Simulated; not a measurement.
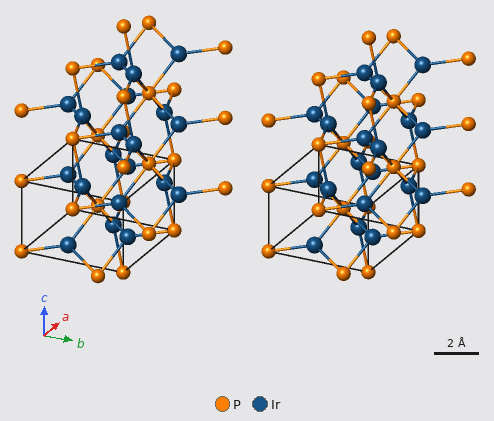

Two geometries of crystalline PIr2 (built on the rutile_136 type) (coarse preliminary run), drawn at one scale. One is the start of a relaxation, the other its converged end. A ball-and-stick model of the cell of the calculation, repeated 2 × 1 × 2 with one cell outlined, seen from a free direction.

Method: DFT PBE, scalar-relativistic, plane waves, PAW. Set-up: plane-wave cutoff 420 eV; k-point mesh 4 × 4 × 6; occupations gaussian; smearing width 0.1 eV; no spin polarisation; cell and atoms relaxed; force threshold 0.04 eV/Å; at most 70 steps.

Which geometry has the lower energy?

The left one is the relaxed one. Case: rutile type (P4_2/mnm, No. 136). The largest moves relative to the cell, 0.007 Å, are those of Ir atoms. P stays in place. The drawn cell changes as follows: a = b 5.141 → 5.236 Å (+1.9 %), c 3.311 → 3.563 Å (+7.6 %); the volume changes by +11.6 %. Among the contacts that change: Ir–P 2.175 → 2.293 Å, Ir–P 2.225 → 2.258 Å. Among the angles between lasting bonds that change: P–Ir–P 99.1° → 101.9°, Ir–P–Ir 99.1° → 101.9°, Ir–P–Ir 80.9° → 78.1°. The space group stays P4_2/mnm (No. 136). Over 4 accepted moves (5 points after the start) the energy falls by 183 meV per atom. The largest force component goes from 0.95 to 0.0015 eV/Å. The pressure goes from 32.52 to 0.08 GPa. The SCF was repeated once at an unchanged geometry on a basis and grid sized afresh for the cell, which shifted the energy by 0.9 meV per atom at most. Cost: 18 s on 1 thread of Intel(R) Xeon(R) 6975P-C (Granite Rapids) (shared host), peak memory 0.44 GiB.
